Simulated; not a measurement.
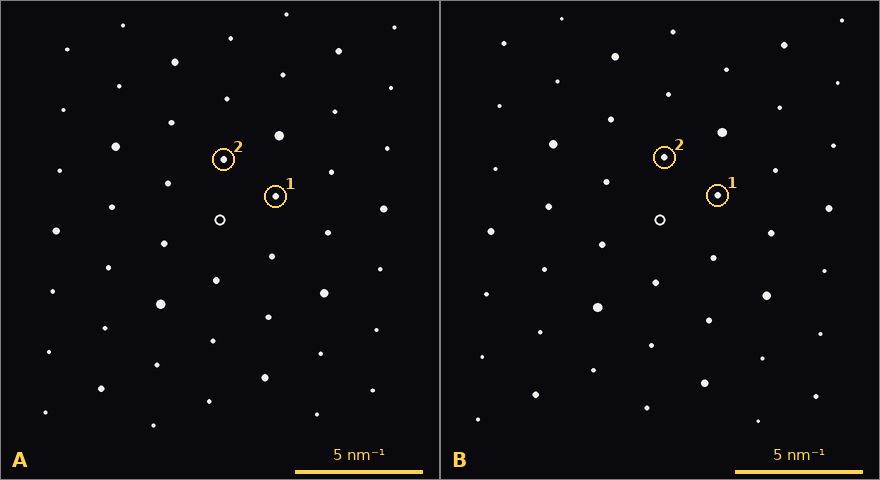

Kinematic electron diffraction patterns (300 kV, B = 0.5 Å², same scale) along [100] of the run's own cell, for the start and the end of one relaxation of EuI2 with DFT PBE, scalar-relativistic, plane waves, PAW. k mesh 8×8×8. The start is a generated model structure, and the relaxation ends in the nearest stationary point of its symmetry, not necessarily the ground state. Spot 1 is 0 0 -1 and spot 2 is 0 1 0 in both.

Start structure:

```
CELL_PARAMETERS angstrom
2.45943 1.41996 7.43580
-2.45943 1.41996 7.43580
0.00000 -2.83991 7.43580
ATOMIC_POSITIONS crystal
Eu 0.00000 0.00000 0.00000
I 0.25200 0.25200 0.25200
I 0.74800 0.74800 0.74800
```

Which pattern belongs to the start structure, and which to the relaxed one?

A is the start: its cell gives d(1) = 4.184 Å, d(2) = 4.184 Å and an angle of 63.4°. B is the relaxed structure, with d(1) = 4.036 Å (-3.5 %), d(2) = 4.036 Å (-3.5 %) and 62.9°.

What did the relaxation do to the structure and the energy?

The volume changed by -2.2 % to 50.78 Å³ an atom; with the mean shift removed, the atoms moved by up to 0.12 Å relative to the cell; the space group stayed R-3m (No. 166); the free energy fell by 21 meV an atom. Relaxed cell: a = 8.323 Å, b = 8.323 Å, c = 8.323 Å, α = 33.02°, β = 33.02°, γ = 33.02°.

Run time: the PBE cell relaxation behind this (3 atoms in its input) took 3.7 min on 2 threads of Arm Neoverse V2, with a peak memory of 0.8 GiB. The command was `dft run input.yaml --threads 2 --pin off --max-ram 2662MiB --backend cpu --events-out ev --progress --plain --runs-dir out`. The host was shared, and the program was a development build.
